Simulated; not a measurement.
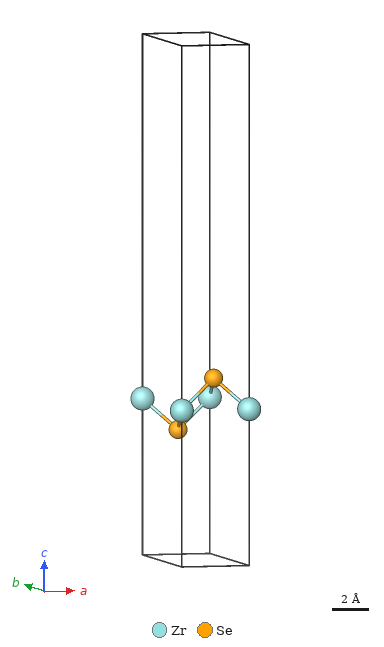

Shown here is a ball-and-stick view of the crystal, taken from the side at a slight tilt. The lines enclose the simulation cell; boundary atoms appear with their images.

The run was set up as follows:
```yaml
crystal:
  lattice:
    - [3.798872871, 0.0, 0.0]
    - [-1.8994364355, 3.289920412, 0.0]
    - [0.0, 0.0, 29.992]
  atoms:
    - { symbol: Zr, position: [0.0, 0.0, 0.3000800213] }
    - { symbol: Se, position: [0.6666666667, 0.3333333333, 0.3528362612] }
    - { symbol: Se, position: [0.3333333333, 0.6666666667, 0.2473237814] }
  periodic: [true, true, false]
basis:
  ecutwfc: 420
kpoints:
  mp_grid: { grid: [12, 12, 1] }
  band_path:
    path:
      - [0.0, 0.0, 0.0]
      - [0.5, 0.0, 0.0]
      - [0.33333333, 0.33333333, 0.0]
      - [0.0, 0.0, 0.0]
    npoints: 14
hamiltonian:
  xc: pbe
scf:
  occupations: { method: gaussian, width: 0.02 }
  n_extra_bands: 7
output:
  forces: true
  stress: true
  eigenvalues: true
  populations: true
  dos: { projected: true, de: 0.02, nscf_kmesh: { grid: [18, 18, 1] } }
  bader: true
  write_density: true
  write_potential: true
  elf: true
  volumetric_format: npy
```
Run as:
```sh
dft run input.yaml --threads 1 --pin off --max-ram 2048MiB --backend cpu --events-out ev --progress --plain --runs-dir out
```

The numbers come from DFT PBE, scalar-relativistic, plane waves, PAW, using 420 eV cutoff, k-mesh 12×12×1, Gaussian smearing of 0.02 eV, no spin polarisation.

### Give the Bader charge of each element.

Zr +1.92 e; Se -0.96 e.

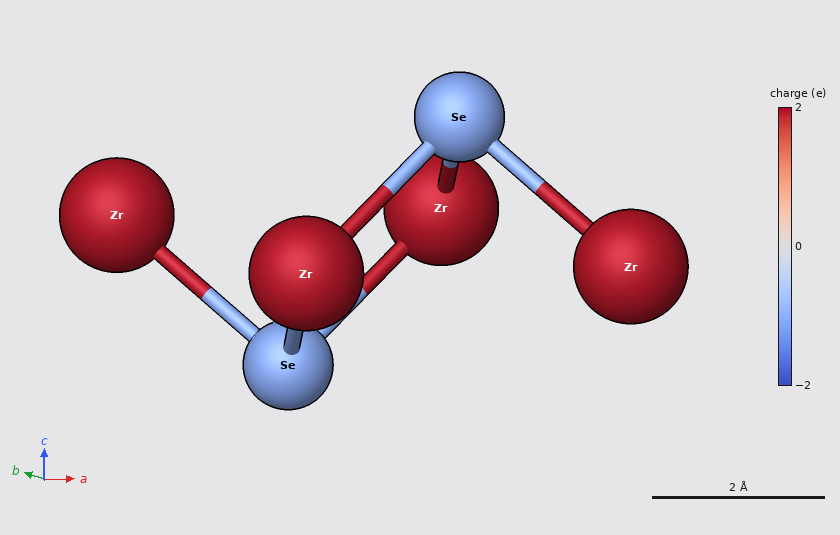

The atoms coloured by those charges.

It derives from a structure type filled with these elements by a generator (whether the compound takes this form wasn't checked). Earlier steps of the study may have refined or changed the cell and positions. The program was used for an electronic-structure calculation on it.

The PBE single point behind this (3 atoms in its input) took 65 s of wall time on one thread of Arm Neoverse V2, with a peak memory of 0.64 GiB. The host was shared, so the time is rough. The program was a development build.
